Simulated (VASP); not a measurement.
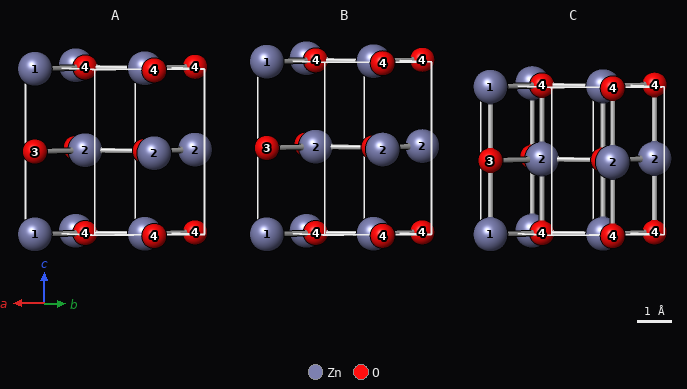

3 geometries from one relaxation of a crystal of ZnO (a generated structure, set up in P6_3/mmc), in shuffled order. The picture is a ball-and-stick view of the cell of the calculation, seen from a free direction.

The run lets cell and atoms move.

The calculation used Kohn-Sham DFT of a periodic cell, PBEsol, VASP PAW PBE potentials, recommended in VASP 6.6.1. Settings: plane-wave cutoff 600 eV; k-point mesh 6 × 6 × 2; occupations gaussian; smearing width 0.02 eV; no spin polarisation.

Q: Put them in the order of the run, from the start to the converged end.

A: B, A, C. They are steps 0, 3, 15, at +0.284 eV per cell of the calculation, +0.132 eV per cell of the calculation relative to the last. After 15 geometry steps the energy has fallen by 0.284 eV per cell of the calculation. All forces vanish by symmetry, so only the cell relaxes. Pressure: 5.69 GPa at the start and 0.00 GPa at the end. The atoms keep their places relative to the cell (all moves are under 0.005 Å). Cell: a = b 3.250 → 3.431 Å (+5.6 %), c 5.205 → 4.455 Å (−14.4 %). Volume −4.6 %. Near-neighbour distances that change, for instance: Zn1–O3 2.603 → 2.227 Å, Zn1–O4 1.876 → 1.981 Å. The space group stays P6_3/mmc (No. 194).

Limits of the set-up: without a dispersion correction the spacing of layers or molecules that only dispersion holds together is unreliable.

Timing: the PBEsol cell relaxation behind this (4 atoms in its input) took 2.5 min of wall time on one MPI rank of Intel Xeon Platinum 8559C (Emerald Rapids). Command: `mpirun -np 1 vasp_std > vasp.out`. The host was shared, so the time is rough.
